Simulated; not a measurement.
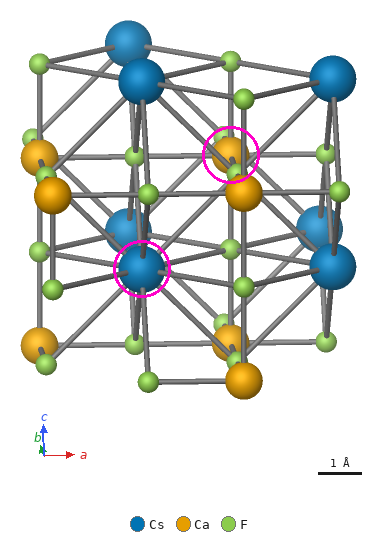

Perfect CsCaF₃. A ball-and-stick model of the atoms within 5.2 Å of one point, seen from a free direction.

Method: DFT, PBEsol, PAW, plane waves. Settings: plane-wave cutoff 420 eV; k-point mesh 1 × 1 × 1; mesh shifted by (0.25, 0.25, 0.25); no spin polarisation. Fermi-Dirac smearing of 0.01 eV. The axes drawn are those of the host's conventional cell.

A calcium atom is replaced by caesium and a caesium atom is replaced by calcium, the two sites 3.9 Å apart at the ringed places, in charge state 0. The supercell has 40 sites, and the atoms are relaxed at the host's cell.

Predict the relaxed surroundings of the defect.

Answer. In the host the Ca atom has 6 F at 2.25 Å; the Cs atom ends with 6 F at 2.58 to 2.75 Å. In the host the Cs atom has 12 F at 3.18 Å; the Ca atom ends with 5 F at 2.16 to 2.34 Å. Of the host's atoms, a fluorine atom moves furthest from its site, by 1.24 Å. The Cs atom itself moves about 0.41 Å from where it was put, the exact value depending on how a shift of the host is counted. The Ca atom itself moves about 0.80 Å from where it was put, the exact value depending on how a shift of the host is counted.

The relaxed defect, seen from the same direction:

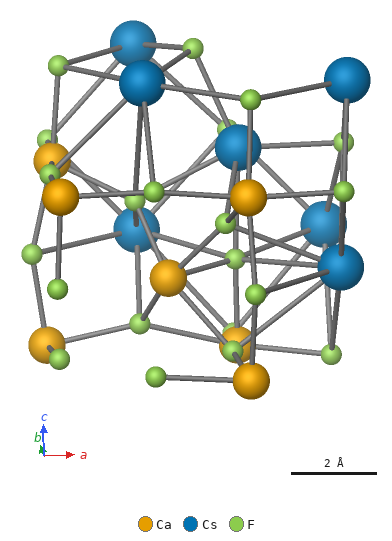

The PBEsol relaxation behind this (40 atoms in its input) took 68 s of wall time on 8 threads of Intel Xeon Platinum 8259CL. The command was `dft run in.yaml --threads 8 --pin off --max-ram 13300MiB --runs-dir r --events-out ev --progress --plain`. The machine was shared with other jobs. The program was a development build.
